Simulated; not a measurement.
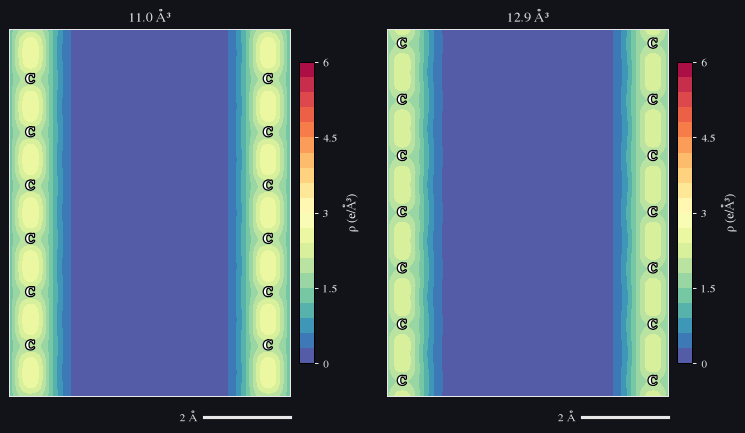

C. The valence pseudo-density of cells scaled evenly to different volumes (given per atom above each panel), on the (010) plane of each (indices in the axes of the cell below), at one length scale and on one colour scale.

A generated structure, not necessarily the stable one.

Computed with an electronic-structure code, DFT, LDA (PW92), plane waves (420 eV) with PAW, scalar-relativistic.

In a PAW calculation such maps are meaningful between the atoms, not at the nuclei.

The largest cell:

```
C
1.0
     5.84317    0.00000    0.00000
    -2.92159    5.06034    0.00000
     0.00000    0.00000    1.30986
C
3
Direct
  0.00000 0.00000 0.00000
  0.33333 0.66667 0.50000
  0.66667 0.33333 0.50000
```

| volume (Å³/atom) | C–C contact in the plane (Å) | ρ at its midpoint (e/Å³) | pressure (GPa) | 
| --- | --- | --- | --- |
| 11.00 | 1.242 | 2.671 | 18.8 | 
| 11.48 | 1.259 | ? | ? | 
| 12.91 | 1.310 | 2.326 | −13.1 | 

Estimate the missing row, and compare with the calculation.

Answer. Over the known rows ln ρ falls by 2.03 per Å of C–C distance (the line through the two), which gives 2.580 e/Å³ at 1.259 Å; the calculation gives 2.578 e/Å³. For the pressure, a straight line in volume between the neighbouring rows gives 10.8 GPa; the calculation gives 8.6, lower because pressure rises ever faster on compression.

Cost: 3 timed runs behind this (inputs of 3 atoms) took 1.9 to 2 s of wall time each, on 2 threads of Arm Neoverse V1. The hosts were shared, so the times are rough. The program was a development build.
